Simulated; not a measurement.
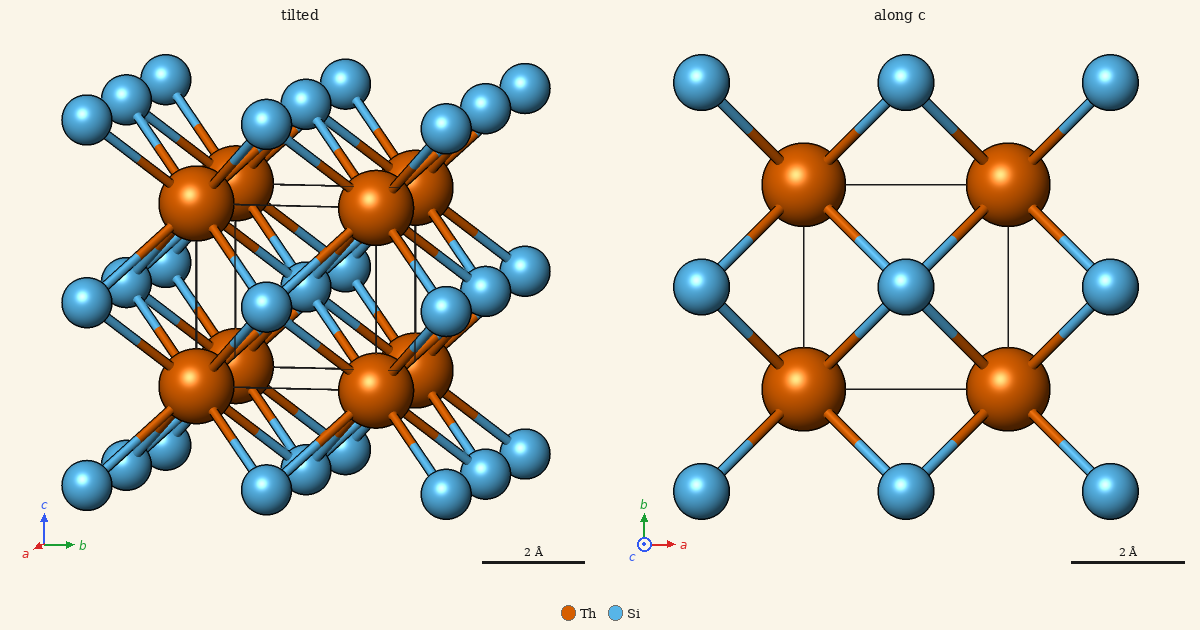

We look at a ball-and-stick model of the crystal slightly off an axis and along the c axis. Atoms at the boundary of the conventional unit cell (the box) are drawn once for each face, edge or corner they touch. Some atoms of the next cells are drawn as well. Cell: a = 3.64 Å, b = 3.64 Å, c = 3.64 Å, α = 90.00°, β = 90.00°, γ = 90.00°.

The structure comes from a structure type filled with these elements by a generator (whether the compound takes this form wasn't checked). Earlier steps of the study may have refined or changed the cell and positions. It was the input of a calculation with the program.

Give a description of the structure.

This is ThSi. It is primitive cubic, space group Pm-3m (No. 221). It adopts the structure known as caesium chloride (CsCl, B2) type. One cell contains 1 Th, 1 Si, 2 atoms in all. Each Th has eight Si in a cubic arrangement at about 3.2 Å. Si is linked to eight Th in a cubic arrangement at about 3.2 Å. The bonds build a three-dimensional framework.

The numbers come from an electronic-structure code, DFT r2SCAN, scalar-relativistic, plane waves, PAW, using plane-wave cutoff 500 eV, a 10×10×10 mesh of k-points, Gaussian smearing of 0.05 eV, no spin polarisation.

Is the electronic structure metallic or gapped?

No gap: in this calculation bands cross the Fermi level.

What charge does Bader's analysis assign to each element?

Th +1.38 e; Si -1.38 e.

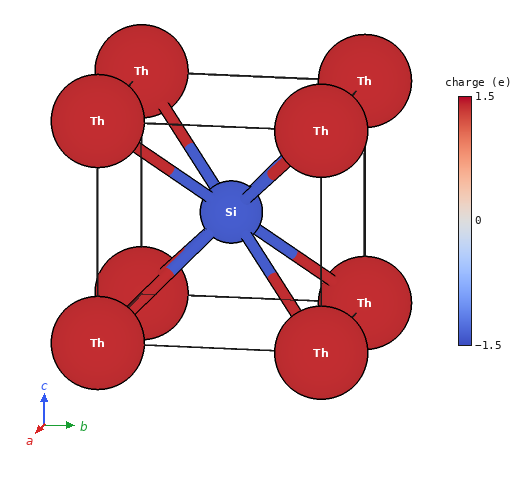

The atoms coloured by those charges. The run's cell of 2 atoms is drawn.

Is the structure in equilibrium?

Yes. All forces vanish to within 0.01 eV/Å. The pressure is 0.0 GPa, close to zero.

Time and hardware: the r2SCAN single point behind this (2 atoms in its input) took 16 s (wall time) on 2 threads of Arm Neoverse V1, with a peak memory of 0.46 GiB. Launch command: `dft run input.yaml --threads 2 --pin off --max-ram 3072MiB --backend cpu --events-out ev --progress --plain --runs-dir out`. The host was shared, and the program was a development build.
